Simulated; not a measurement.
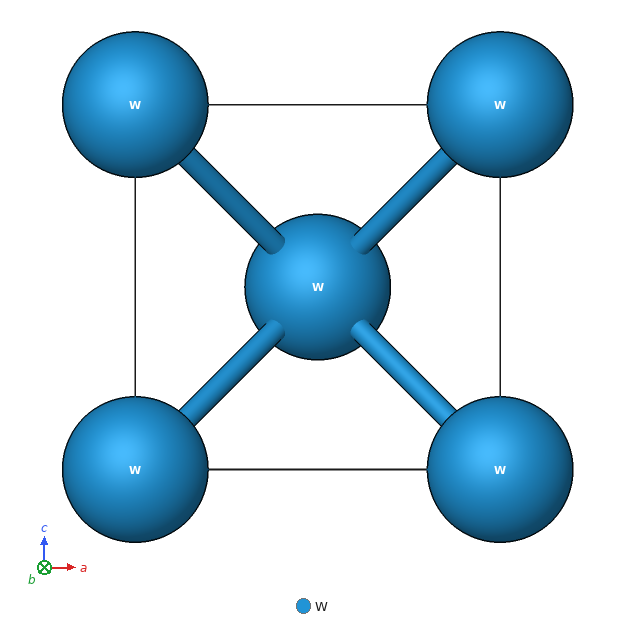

Ball-and-stick drawing of the structure, looking along the b axis. The edges of the conventional unit cell are marked.

Cell constants: a = 3.184 Å, b = 3.184 Å, c = 3.184 Å, α = 90.00°, β = 90.00°, γ = 90.00°.

The bonds drawn are W–W up to 3.09 Å (cut-off distances).

The composition is W.

**What lattice type does the structure have?**

Body-centred cubic.

**What is W bonded to?**

Eight W in a cubic arrangement at about 2.8 Å. Some metal-metal contacts may not be counted.

**In how many dimensions do the bonds extend?**

The bonds build a three-dimensional framework.

Origin of the cell: the standard structure of this element. The geometry is the end of a relaxation with DFT PBE, scalar-relativistic, plane waves, PAW.

Timing: a run of the PBE cell relaxation behind this took 5.7 s of wall time on 2 threads of Arm Neoverse V1, with a peak memory of 0.31 GiB. The host was shared, so the time is rough. The program was a development build.
